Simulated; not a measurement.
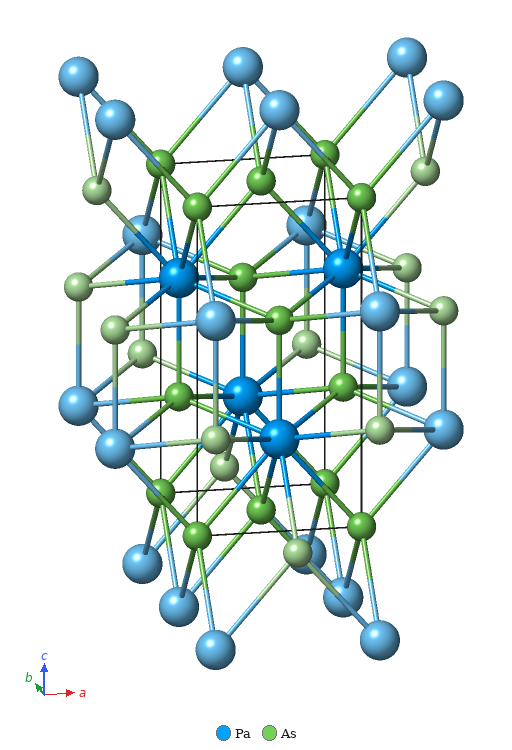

The crystal in a ball-and-stick representation, seen slightly off an axis. The wireframe shows the conventional unit cell. Atoms outside the box are added where they are bonded to one inside, in fainter colours.

PaAs2, space group P4/nmm (No. 129), a = 4.019 Å, b = 4.019 Å, c = 8.142 Å, α = 90.00°, β = 90.00°, γ = 90.00°. The structure comes from a structure type known for this compound. Earlier steps of the study may have refined or changed the cell and positions. An electronic-structure calculation with the program was run on it.

This one geometry was computed with an electronic-structure code (DFT, plane waves, PAW) at four levels of theory: LDA, PBEsol, r2SCAN and PBE with spin-orbit coupling.

Which level gives the highest pressure at this volume, and what does that say about its equilibrium volume?

Answer. Highest: PBE with spin-orbit coupling (0.1 GPa), which points to the largest equilibrium volume. Lowest, with the smallest volume: LDA (-6.3 GPa). Levels within 0.5 GPa of each other can't be told apart.

How does the band gap change with the level of theory?

Answer. All levels give a metal.

Collect the results in a table.

Answer.
| level | cutoff (eV) | k-mesh of the run's cell | gap (eV) | pressure (GPa) | absolute moment (μB/atom) |
| --- | --- | --- | --- | --- | --- |
| LDA | 420 | 8×8×4 | metal | -6.3 | 0.00 |
| PBEsol | 420 | 8×8×4 | metal | -4.4 | 0.00 |
| r2SCAN | 500 | 8×8×4 | metal | -0.5 | 0.00 |
| PBE with spin-orbit coupling | 420 | 8×8×4 | metal | 0.1 | 0.00 |

Gaps are taken on the k-mesh, the band path or extra points of each run.

Wall-clock times with 6 atoms in the input: PBEsol single point, 20 s; LDA single point, 21 s; r2SCAN single point, 67 s; PBE single point with spin-orbit coupling, 4 min. They ran on 4 threads of Arm Neoverse V2. Launch command: `dft run input.yaml --threads 4 --pin off --max-ram 8192MiB --backend cpu --events-out ev --progress --plain --runs-dir out`. This isn't a like-for-like benchmark. The hosts were shared, so the times are rough. The program was a development build.
